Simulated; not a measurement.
System: Ru, space group Fm-3m (No. 225).

Structure:
```
Ru
1.0
     0.00000    1.90566    1.90566
     1.90566    0.00000    1.90566
     1.90566    1.90566    0.00000
Ru
1
Direct
  0.00000 0.00000 0.00000
```

Input of one of the runs behind the figure:
```
crystal:
  lattice:
    - [0.0, 1.879900644, 1.879900644]
    - [1.879900644, 0.0, 1.879900644]
    - [1.879900644, 1.879900644, 0.0]
  atoms:
    - { symbol: Ru, position: [0.0, 0.0, 0.0], spin: 1.0 }
hamiltonian:
  xc: pbe
  pseudopotentials:
    kind: paw
    paw:
      Ru: "pseudopotentials/Ru.paw"
basis:
  ecutwfc: 420
  fft_grid_basis: typed
kpoints:
  mp_grid: { grid: [23, 23, 23], shift: [0, 0, 0] }
magnetization:
  spin_polarized: true
scf:
  occupations: { method: fermi_dirac, width: 0.05 }
output:
  stress: true
```

Method: plane-wave DFT, scalar-relativistic PAW made under PBE with cores redone for the functional, no dispersion; the given relaxed cell is scaled uniformly, energy at zero smearing counts from the unscaled cell, pressure at the given Fermi-Dirac smearing is positive in compression. Level: PBE, spin-polarised. The state reached is without moments.

wave cutoff 420 eV; smearing width 0.05 eV; k mesh 23×23×23.

V(given) is 13.84 Å³/atom.

Predict the energy change per atom and pressure against V/V(given). The V/V(given) takes the values 0.88, 0.92, 0.96, 1.00, 1.04, 1.08, 1.12.

A third-order Birch–Murnaghan fit gives V0 = 13.83 Å³/atom, B0 = 306 GPa and B′ = 4.8. The energy change per atom is 241 meV at V/V(given) 0.88 and 154 meV at 1.12; the lowest computed point is at V/V(given) 1.00 (0 meV), in a single well. The pressure falls from 52.91 GPa at V/V(given) 0.88 to −26.35 GPa at 1.12, and changes sign near 1.00.

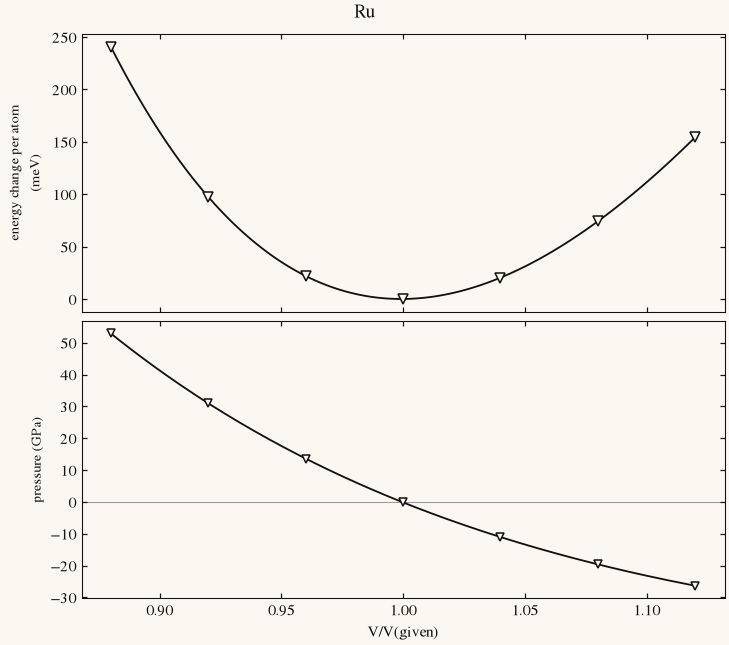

Timing: 7 timed runs behind this (PBE equation of state) took 3.3 to 4.9 s of wall time each (median 3.6 s), on 2 threads of Arm Neoverse V1. Launch command: `dft run input.yaml --threads 2 --pin off --max-ram 6144MiB --backend cpu --events-out ev --progress --plain --runs-dir out`. The hosts were shared, and the program was a development build.
